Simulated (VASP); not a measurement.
# Geometry relaxation, with input and output: MgO (part 3 of 3)

Continued. System: MgO (4 atoms in the cell). Method: Kohn-Sham DFT of a periodic cell, LDA, VASP PAW LDA potentials, recommended, no spin polarisation (VASP 6.6.1); cutoff 600 eV, 9×9×5 k-mesh, Gaussian smearing of 0.03 eV. The structure was built on a prototype by a generator; it need not be a known phase.

Geometry of the input (Å; fractional positions):
```
3.2406  0.0000  0.0000
-1.6203  2.8064  0.0000
0.0000  0.0000  5.1917
Mg 0.3333  0.6667  0.5000
Mg 0.6667  0.3333  0.0000
O  0.6667  0.3333  0.3790
O  0.3333  0.6667  0.8790
```

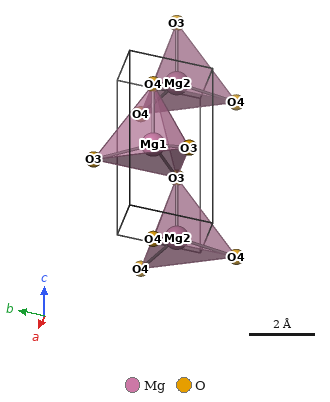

Figure 1. The geometry at step 4 of the log (polyhedral view of the cell of the calculation, seen at an oblique angle; polyhedra are completed across the faces of the cell; atoms are numbered from 1 in the order of the input).

Parts of OUTCAR, continued
```
------------------------ aborting loop because EDIFF is reached ----------------------------------------

  FORCE on cell =-STRESS in cart. coord.  units (eV):
  Direction    XX          YY          ZZ          XY          YZ          ZX
  --------------------------------------------------------------------------------------
  -------------------------------------------------------------------------------------
  Total        0.0613031      0.0613031     -0.1596187      0.0000000     -0.0000000     -0.0000000
  in kB        2.1615257      2.1615257     -5.6281018      0.0000000     -0.0000000     -0.0000000
  external PRESSURE =      -0.4350168 kB  Pullay stress =       0.0000000 kB

 VOLUME and BASIS-vectors are now :
 -----------------------------------------------------------------------------
  energy-cutoff  :      600.00
  volume of cell :       45.44
      direct lattice vectors                 reciprocal lattice vectors
     3.231357295  0.000000000 -0.000000000     0.309467480  0.178671133  0.000000000
    -1.615678648  2.798437508  0.000000000    -0.000000000  0.357342266  0.000000000
    -0.000000000 -0.000000000  5.024950784     0.000000000  0.000000000  0.199006924

 POSITION                                       TOTAL-FORCE (eV/Angst)
 -----------------------------------------------------------------------------------
     -0.00000      1.86563      2.48580         0.000000      0.000000     -0.037908
      1.61568      0.93281      4.99827         0.000000      0.000000     -0.037908
      1.61568      0.93281      1.93119        -0.000000     -0.000000      0.037908
     -0.00000      1.86563      4.44366        -0.000000     -0.000000      0.037908
 -----------------------------------------------------------------------------------
    total drift:                                0.000003     -0.000002      0.000188

  FREE ENERGIE OF THE ION-ELECTRON SYSTEM (eV)
  ---------------------------------------------------
  free  energy   TOTEN  =       -26.2674690684 eV

  energy  without entropy=      -26.2674690684  energy(sigma->0) =      -26.26746907

--------------------------------------- Ionic step        6  -------------------------------------------

 number of electron      15.9999998 magnetization

------------------------ aborting loop because EDIFF is reached ----------------------------------------

  FORCE on cell =-STRESS in cart. coord.  units (eV):
  Direction    XX          YY          ZZ          XY          YZ          ZX
  --------------------------------------------------------------------------------------
  -------------------------------------------------------------------------------------
  Total       -0.2848261     -0.2848261     -0.1903961      0.0000000      0.0000000      0.0000000
  in kB      -10.0550497    -10.0550497     -6.7214433      0.0000000      0.0000000      0.0000000
  external PRESSURE =      -8.9438475 kB  Pullay stress =       0.0000000 kB

 VOLUME and BASIS-vectors are now :
 -----------------------------------------------------------------------------
  energy-cutoff  :      600.00
  volume of cell :       45.38
      direct lattice vectors                 reciprocal lattice vectors
     3.273696814  0.000000000 -0.000000000     0.305465062  0.176360336  0.000000000
    -1.636848407  2.835104606  0.000000000    -0.000000000  0.352720671  0.000000000
    -0.000000000 -0.000000000  4.889883770     0.000000000  0.000000000  0.204503838

 POSITION                                       TOTAL-FORCE (eV/Angst)
 -----------------------------------------------------------------------------------
     -0.00000      1.89007      2.38754         0.000000      0.000000     -0.013928
      1.63685      0.94503      4.83248         0.000000      0.000000     -0.013928
      1.63685      0.94503      1.91072        -0.000000     -0.000000      0.013928
     -0.00000      1.89007      4.35566        -0.000000     -0.000000      0.013928
 -----------------------------------------------------------------------------------
    total drift:                                0.000003     -0.000002      0.001720

  FREE ENERGIE OF THE ION-ELECTRON SYSTEM (eV)
  ---------------------------------------------------
  free  energy   TOTEN  =       -26.2712113434 eV

  energy  without entropy=      -26.2712113434  energy(sigma->0) =      -26.27121134

--------------------------------------- Ionic step        7  -------------------------------------------

 number of electron      15.9999995 magnetization

------------------------ aborting loop because EDIFF is reached ----------------------------------------

  FORCE on cell =-STRESS in cart. coord.  units (eV):
  Direction    XX          YY          ZZ          XY          YZ          ZX
  --------------------------------------------------------------------------------------
  -------------------------------------------------------------------------------------
  Total        0.7370388      0.7370388      0.3746511      0.0000000      0.0000000     -0.0000000
  in kB       26.6698029     26.6698029     13.5567777      0.0000000      0.0000000     -0.0000000
  external PRESSURE =      22.2987945 kB  Pullay stress =       0.0000000 kB

 VOLUME and BASIS-vectors are now :
 -----------------------------------------------------------------------------
  energy-cutoff  :      600.00
  volume of cell :       44.28
      direct lattice vectors                 reciprocal lattice vectors
     3.257424245  0.000000000 -0.000000000     0.306991023  0.177241349  0.000000000
    -1.628712123  2.821012148  0.000000000    -0.000000000  0.354482699  0.000000000
    -0.000000000 -0.000000000  4.818388976     0.000000000  0.000000000  0.207538247

 POSITION                                       TOTAL-FORCE (eV/Angst)
 -----------------------------------------------------------------------------------
     -0.00000      1.88067      2.34065        -0.000000     -0.000000      0.007952
      1.62871      0.94034      4.74984        -0.000000     -0.000000      0.007952
      1.62871      0.94034      1.89477         0.000000      0.000000     -0.007952
     -0.00000      1.88067      4.30396         0.000000     -0.000000     -0.007952
 -----------------------------------------------------------------------------------
    total drift:                                0.000003     -0.000002      0.000876

  FREE ENERGIE OF THE ION-ELECTRON SYSTEM (eV)
  ---------------------------------------------------
  free  energy   TOTEN  =       -26.2678841596 eV

  energy  without entropy=      -26.2678841596  energy(sigma->0) =      -26.26788416

--------------------------------------- Ionic step        8  -------------------------------------------

 number of electron      15.9999998 magnetization

 Free energy of the ion-electron system (eV)
  ---------------------------------------------------
  ext. energy  EPLUGINS =         0.00000000
  ---------------------------------------------------
  free energy    TOTEN  =       -26.27223378 eV

  energy without entropy =      -26.27223378  energy(sigma->0) =      -26.27223378

 E-fermi :   1.2980     XC(G=0): -10.4834     alpha+bet :-10.9211

 val. band max:        1.1433795325   @ k =   0.0000   0.0000   0.0000
 cond. band min:       4.7215166928   @ k =   0.0000   0.0000   0.0000
 fundamental gap:      3.5781371602
 Fermi energy:         1.2980251108

 k-point     1 :       0.0000    0.0000    0.0000
  band No.  band energies     occupation
      1     -15.0485      2.00000
      2     -14.0799      2.00000
      3      -2.3874      2.00000
      4       0.2346      2.00000
      5       0.2346      2.00000
      6       0.6131      2.00000
      7       0.6131      2.00000
      8       1.1434      2.00000
      9       4.7215      0.00000
     10       9.7898      0.00000
     11      11.7137      0.00000
     12      15.1606      0.00000

 k-point     2 :       0.1111    0.0000    0.0000
  band No.  band energies     occupation
      1     -14.9782      2.00000
      2     -14.0580      2.00000
      3      -2.2635      2.00000
      4      -0.0779      2.00000
      5       0.1476      2.00000
      6       0.2367      2.00000
      7       0.6261      2.00000
      8       1.0932      2.00000
      9       5.2983      0.00000
     10      10.1277      0.00000
     11      11.5831      0.00000
     12      13.8302      0.00000

 k-point     3 :       0.2222    0.0000    0.0000
  band No.  band energies     occupation
      1     -14.7881      2.00000
      2     -14.0095      2.00000
      3      -1.9138      2.00000
      4      -0.9007      2.00000
      5      -0.3394      2.00000
      6      -0.0342      2.00000
      7       0.6243      2.00000
      8       0.9308      2.00000
      9       6.5044      0.00000
     10      10.5781      0.00000
     11      11.3260      0.00000
     12      12.4965      0.00000

 k-point     4 :       0.3333    0.0000    0.0000
  band No.  band energies     occupation
      1     -14.5393      2.00000
      2     -13.9772      2.00000
      3      -1.7112      2.00000
      4      -1.3878      2.00000
      5      -0.8406      2.00000
      6      -0.2077      2.00000
      7       0.5961      2.00000
      8       0.6430      2.00000
      9       7.7472      0.00000
     10      10.0484      0.00000
     11      10.8197      0.00000
     12      12.6082      0.00000

 k-point     5 :       0.4444    0.0000    0.0000
  band No.  band energies     occupation
      1     -14.3337      2.00000
      2     -13.9933      2.00000
      3      -2.1538      2.00000
      4      -1.1675      2.00000
      5      -0.8712      2.00000
      6      -0.3099      2.00000
      7       0.2972      2.00000
      8       0.5704      2.00000
      9       8.6627      0.00000
     10       9.4009      0.00000
     11      10.5111      0.00000
     12      12.1235      0.00000

 [... the levels of 18 k-points are left out ...]

 k-point    24 :       0.3333    0.3333    0.2000
  band No.  band energies     occupation
      1     -14.0925      2.00000
      2     -14.0925      2.00000
      3      -1.7673      2.00000
      4      -1.3278      2.00000
      5      -1.3278      2.00000
      6      -0.4472      2.00000
      7       0.2292      2.00000
      8       0.2292      2.00000
      9       9.4015      0.00000
     10       9.4821      0.00000
     11      11.3322      0.00000
     12      11.3322      0.00000

 [... further k-points ...]

------------------------ aborting loop because EDIFF is reached ----------------------------------------

  FORCE on cell =-STRESS in cart. coord.  units (eV):
  Direction    XX          YY          ZZ          XY          YZ          ZX
  --------------------------------------------------------------------------------------
  -------------------------------------------------------------------------------------
  Total        0.0330583      0.0330583     -0.0092725      0.0000000     -0.0000000     -0.0000000
  in kB        1.1765911      1.1765911     -0.3300229      0.0000000     -0.0000000     -0.0000000
  external PRESSURE =       0.6743864 kB  Pullay stress =       0.0000000 kB

 VOLUME and BASIS-vectors are now :
 -----------------------------------------------------------------------------
  energy-cutoff  :      600.00
  volume of cell :       45.02
      direct lattice vectors                 reciprocal lattice vectors
     3.268305610  0.000000000 -0.000000000     0.305968939  0.176651249  0.000000000
    -1.634152805  2.830435686  0.000000000    -0.000000000  0.353302499  0.000000000
    -0.000000000 -0.000000000  4.866197095     0.000000000  0.000000000  0.205499280

 POSITION                                       TOTAL-FORCE (eV/Angst)
 -----------------------------------------------------------------------------------
     -0.00000      1.88696      2.37208         0.000000      0.000000     -0.005953
      1.63415      0.94348      4.80518         0.000000      0.000000     -0.005953
      1.63415      0.94348      1.90535        -0.000000     -0.000000      0.005953
     -0.00000      1.88696      4.33845        -0.000000     -0.000000      0.005953
 -----------------------------------------------------------------------------------
    total drift:                                0.000003     -0.000002      0.000554

  FREE ENERGIE OF THE ION-ELECTRON SYSTEM (eV)
  ---------------------------------------------------
  free  energy   TOTEN  =       -26.2722337761 eV

  energy  without entropy=      -26.2722337761  energy(sigma->0) =      -26.27223378

 reached required accuracy - stopping structural energy minimisation
```

CONTCAR
```
MgO
   1.00000000000000
     3.2683056096798522    0.0000000000000000   -0.0000000000000000
    -1.6341528048399261    2.8304356864457390    0.0000000000000000
    -0.0000000000000000   -0.0000000000000000    4.8661970952960534
  Mg              O
     2     2
Direct
     0.3333333300000021    0.6666666699999979    0.4874610548091979
     0.6666666699999979    0.3333333300000021    0.9874610548091979
     0.6666666699999979    0.3333333300000021    0.3915489451908030
     0.3333333300000021    0.6666666699999979    0.8915489451908031

  0.00000000E+00  0.00000000E+00  0.00000000E+00
  0.00000000E+00  0.00000000E+00  0.00000000E+00
  0.00000000E+00  0.00000000E+00  0.00000000E+00
  0.00000000E+00  0.00000000E+00  0.00000000E+00
```

Trajectory as extended XYZ (Å, eV, eV/Å), 8 frames, from step=0 to step=7
```
4
Lattice="3.2406 0.0000 0.0000 -1.6203 2.8064 0.0000 0.0000 0.0000 5.1917" Properties=species:S:1:pos:R:3:forces:R:3 step=0 energy=-26.22724
Mg    0.0000    1.8709    2.5959    0.0000   0.0000  -0.1490
Mg    1.6203    0.9355    0.0000    0.0000   0.0000  -0.1490
O     1.6203    0.9355    1.9677    0.0000   0.0000   0.1490
O     0.0000    1.8709    4.5636    0.0000   0.0000   0.1490
4
Lattice="3.1930 0.0000 -0.0000 -1.5965 2.7652 0.0000 0.0000 -0.0000 5.0942" Properties=species:S:1:pos:R:3:forces:R:3 step=1 energy=-26.25284
Mg    0.0000    1.8435    2.5400    0.0000   0.0000  -0.0948
Mg    1.5965    0.9217    5.0871    0.0000   0.0000  -0.0948
O     1.5965    0.9217    1.9378    0.0000   0.0000   0.0948
O     0.0000    1.8435    4.4849    0.0000   0.0000   0.0948
4
Lattice="3.2031 0.0000 -0.0000 -1.6016 2.7740 0.0000 0.0000 -0.0000 5.1150" Properties=species:S:1:pos:R:3:forces:R:3 step=2 energy=-26.25491
Mg    0.0000    1.8493    2.5520    0.0000   0.0000  -0.1067
Mg    1.6016    0.9247    5.1095    0.0000   0.0000  -0.1067
O     1.6016    0.9247    1.9442    0.0000   0.0000   0.1067
O     0.0000    1.8493    4.5017    0.0000   0.0000   0.1067
4
Lattice="3.2102 0.0000 -0.0000 -1.6051 2.7801 0.0000 -0.0000 -0.0000 5.0925" Properties=species:S:1:pos:R:3:forces:R:3 step=3 energy=-26.25920
Mg    0.0000    1.8534    2.5354    0.0000   0.0000  -0.0851
Mg    1.6051    0.9267    5.0816    0.0000   0.0000  -0.0851
O     1.6051    0.9267    1.9410    0.0000   0.0000   0.0851
O     0.0000    1.8534    4.4872    0.0000   0.0000   0.0851
4
Lattice="3.2314 0.0000 -0.0000 -1.6157 2.7984 0.0000 -0.0000 -0.0000 5.0250" Properties=species:S:1:pos:R:3:forces:R:3 step=4 energy=-26.26747
Mg    0.0000    1.8656    2.4858    0.0000   0.0000  -0.0379
Mg    1.6157    0.9328    4.9983    0.0000   0.0000  -0.0379
O     1.6157    0.9328    1.9312    0.0000   0.0000   0.0379
O     0.0000    1.8656    4.4437    0.0000   0.0000   0.0379
4
Lattice="3.2737 0.0000 -0.0000 -1.6368 2.8351 0.0000 -0.0000 -0.0000 4.8899" Properties=species:S:1:pos:R:3:forces:R:3 step=5 energy=-26.27121
Mg    0.0000    1.8901    2.3875    0.0000   0.0000  -0.0139
Mg    1.6368    0.9450    4.8325    0.0000   0.0000  -0.0139
O     1.6368    0.9450    1.9107    0.0000   0.0000   0.0139
O     0.0000    1.8901    4.3557    0.0000   0.0000   0.0139
4
Lattice="3.2574 0.0000 -0.0000 -1.6287 2.8210 0.0000 -0.0000 -0.0000 4.8184" Properties=species:S:1:pos:R:3:forces:R:3 step=6 energy=-26.26788
Mg    0.0000    1.8807    2.3406    0.0000   0.0000   0.0080
Mg    1.6287    0.9403    4.7498    0.0000   0.0000   0.0080
O     1.6287    0.9403    1.8948    0.0000   0.0000  -0.0080
O     0.0000    1.8807    4.3040    0.0000   0.0000  -0.0080
4
Lattice="3.2683 0.0000 -0.0000 -1.6342 2.8304 0.0000 -0.0000 -0.0000 4.8662" Properties=species:S:1:pos:R:3:forces:R:3 step=7 energy=-26.27223
Mg    0.0000    1.8870    2.3721    0.0000   0.0000  -0.0060
Mg    1.6342    0.9435    4.8052    0.0000   0.0000  -0.0060
O     1.6342    0.9435    1.9054    0.0000   0.0000   0.0060
O     0.0000    1.8870    4.3385    0.0000   0.0000   0.0060
```

Key numbers

- outcome: converged
- space group (tolerance 0.01 Å): P6₃mc (186)
- electrons treated: 16
- free energy: −26.2722 eV
- Fermi energy: 1.298 eV
- gap on the k-point mesh: 3.58 eV
- pressure: 0.07 GPa
- final volume: 45.02 Å³
- largest force (length of the vector) at the end: 0.006 eV/Å
- final cell: a = 3.268 Å, b = 3.268 Å, c = 4.866 Å, α = 90.00°, β = 90.00°, γ = 120.00°
- hardware: 1 thread of Intel Xeon (Granite Rapids), 176 GiB of memory available, shared host
- wall time: 41 s
- peak memory: 0.18 GiB
